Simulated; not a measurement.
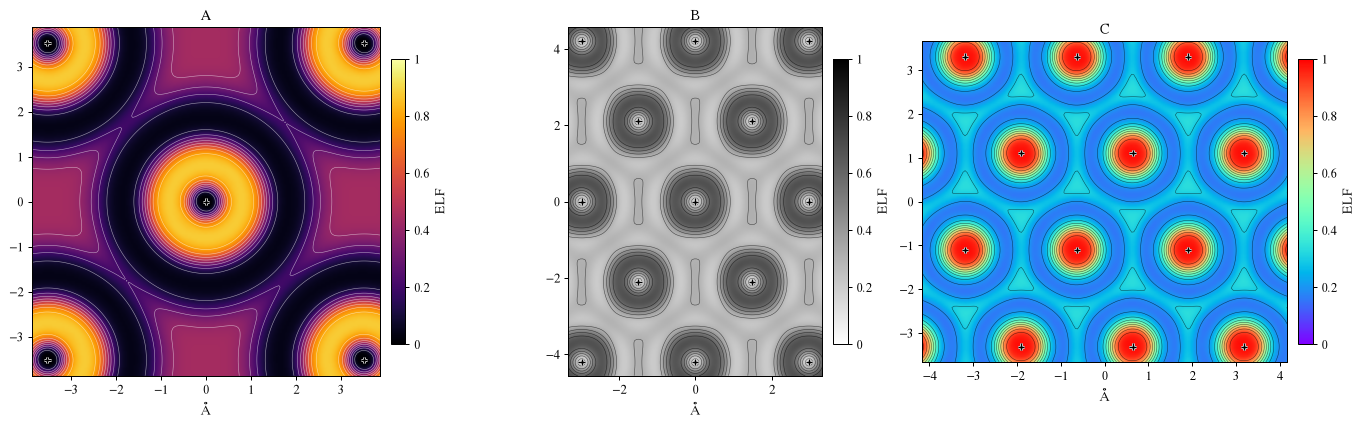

The ELF of 3 systems, each on a plane through atoms (crosses mark nuclei in the plane).

Theory: DFT, PBEsol, plane waves (420 eV) with PAW, scalar-relativistic.

System 1: Co, the (001) plane of the conventional cell. Space group P6₃/mmc; set up as Co, dhcp; a generated structure, not necessarily the stable one; changed on purpose from its base cell (volume × 1.12); computed pressure about −21 GPa in this cell; spin-polarised.

```xyz
4
Lattice="2.5494 0.0000 0.0000 -1.2747 2.2078 0.0000 0.0000 0.0000 8.2613" Properties=species:S:1:pos:R:3 pbc="T T T"
Co    0.0000    0.0000    0.0000
Co    0.0000    0.0000    4.1306
Co    0.0000    1.4719    2.0653
Co    1.2747    0.7359    6.1960
```

System 2: Rb, the (010) plane of the conventional cell. Space group Fm-3m; set up as Rb, fcc; a generated structure, not necessarily the stable one; a base cell at its own volume; computed without spin polarisation.

```yaml
crystal:
  lattice:
    - [7.03666, 0.00000, 0.00000]
    - [0.00000, 7.03666, 0.00000]
    - [0.00000, 0.00000, 7.03666]
  atoms:
    - { symbol: Rb, position: [0.00000, 0.00000, 0.00000] }
    - { symbol: Rb, position: [0.50000, 0.50000, 0.00000] }
    - { symbol: Rb, position: [0.50000, 0.00000, 0.50000] }
    - { symbol: Rb, position: [0.00000, 0.50000, 0.50000] }
```

System 3: Ru, the (11̄0) plane of the conventional cell. Space group Im-3m; set up as Ru, bcc; a generated structure, not necessarily the stable one; changed on purpose from its base cell (volume × 0.96); computed pressure about 14 GPa in this cell; computed without spin polarisation.

```yaml
crystal:
  lattice:
    - [2.97870, 0.00000, 0.00000]
    - [0.00000, 2.97870, 0.00000]
    - [0.00000, 0.00000, 2.97870]
  atoms:
    - { symbol: Ru, position: [0.00000, 0.00000, 0.00000] }
    - { symbol: Ru, position: [0.50000, 0.50000, 0.50000] }
```

Match each panel to its system.

Answer. Panel A is system 2, Rb: the plane holds Rb. Rb–Rb (4.98 Å): the ELF is about 0.20 at the midpoint (no shared electron pair shows on this line). Panel B is system 3, Ru: the plane holds Ru. Ru–Ru (2.58 Å): the ELF is about 0.30 at the midpoint (no localised pair shows between them). Panel C is system 1, Co: the plane holds Co. Co–Co (2.55 Å): the ELF is about 0.30 at the midpoint (no localised pair shows between them).

Time and hardware: 3 timed runs behind this (PBEsol equation of state) took 0.9 to 12 s of wall time each, on 2 threads of Intel Xeon 6975P-C (Granite Rapids) or Intel Xeon Platinum 8559C (Emerald Rapids). The hosts were shared, and the program was a development build.
